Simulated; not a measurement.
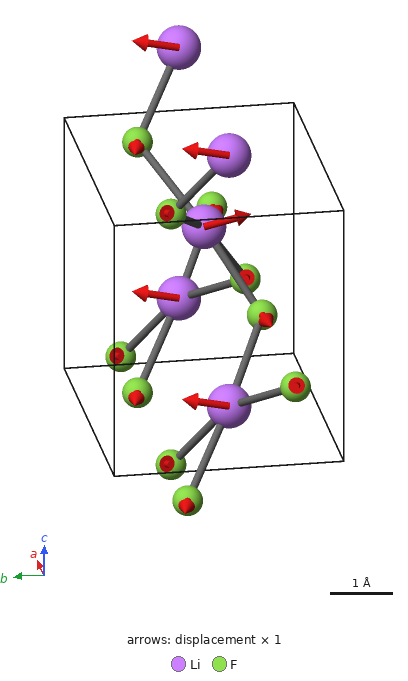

A relaxation of crystalline LiF2 (built on the random type) (coarse preliminary run). The starting structure is drawn; red arrows show the displacements (the part carried along by the change of the cell is left out), at their true length.

The picture is a ball-and-stick view of the cell of the calculation, seen from a free direction.

Case: random cell with space group Pmn2_1 (No. 31).

The calculation used DFT PBE, scalar-relativistic, plane waves, PAW.

Input file:
```yaml
crystal:
  lattice:
    - [4.7716246852, 0.0, 0.0]
    - [0.0, 3.8120438179, 0.0]
    - [0.0, 0.0, 4.4250897755]
  atoms:
    - { symbol: Li, position: [0.0, 0.5, 0.25] }
    - { symbol: Li, position: [0.5, 0.5, 0.75] }
    - { symbol: F, position: [0.3333333333, 0.2832720069, 0.4575172803] }
    - { symbol: F, position: [0.6666666667, 0.2832720069, 0.4575172803] }
    - { symbol: F, position: [0.1666666667, 0.7167279931, 0.9575172803] }
    - { symbol: F, position: [0.8333333333, 0.7167279931, 0.9575172803] }
basis:
  ecutwfc: 420
kpoints:
  mp_grid: { grid: [4, 4, 4] }
hamiltonian:
  xc: pbe
scf:
  occupations: { method: gaussian, width: 0.1 }
  lower_state_search: "off"
output:
  forces: true
  stress: true
  eigenvalues: true
relax:
  adjacent_minimum: "off"
  f_tol: 0.04
  max_steps: 70
  cell: { stress_tol: 0.4 }
```

Run as
```bash
dft run input.yaml --threads 1 --pin off --max-ram 2560MiB --backend cpu --events-out ev --progress --plain --runs-dir out
```

### Which element moves most?

Lithium: up to 0.80 Å, against 0.37 Å for fluorine.

### Describe the change and its energy.

After 13 accepted moves (16 points after the start) the energy has fallen by 3.333 eV per cell of the calculation. The largest force component goes from 7 to 0.0012 eV/Å. Pressure: 15.30 GPa at the start and 0.09 GPa at the end. At 3 points the geometry stayed and the basis and grid were re-selected for the new cell (energy shift of 15.7 meV per cell of the calculation at most each time). The largest moves relative to the cell, 0.80 Å, are those of Li1 and Li2. Li1 goes roughly along +b. By element the largest moves are Li 0.80 Å, F 0.37 Å. The drawn cell changes as follows: a 4.772 → 4.084 Å (−14.4 %), b 3.812 → 3.134 Å (−17.8 %), c 4.425 → 5.066 Å (+14.5 %); the volume changes by −19.4 %. Some distances before and after: Li1–F3 3.505 → 2.029 Å, F3–F4 1.591 → 2.047 Å, Li1–F5 1.729 → 2.022 Å, Li1–F3 (another image) 2.014 → 2.029 Å. New near contacts form: Li1–F3 (3.51 → 2.03 Å), Li1–F4 (3.51 → 2.03 Å), Li2–F5 (3.51 → 2.03 Å), Li2–F6 (3.51 → 2.03 Å). Bond angles that change, for instance: F3–Li1–F4 104.3° → 60.3°, F3–Li1–F6 154.2° → 126.1°, Li1–F3–Li2 120.6° → 126.1°. The space group (tolerance 0.01 Å) goes from Pmn2_1 (No. 31) to Imm2 (No. 44).

Limits of the set-up: the k-point mesh may be coarse for a cell with partly filled bands.

The PBE cell relaxation behind this (6 atoms in its input) needed 78 s on one thread of Arm Neoverse V2, with a peak memory of 0.35 GiB. The host was shared, and the program was a development build.
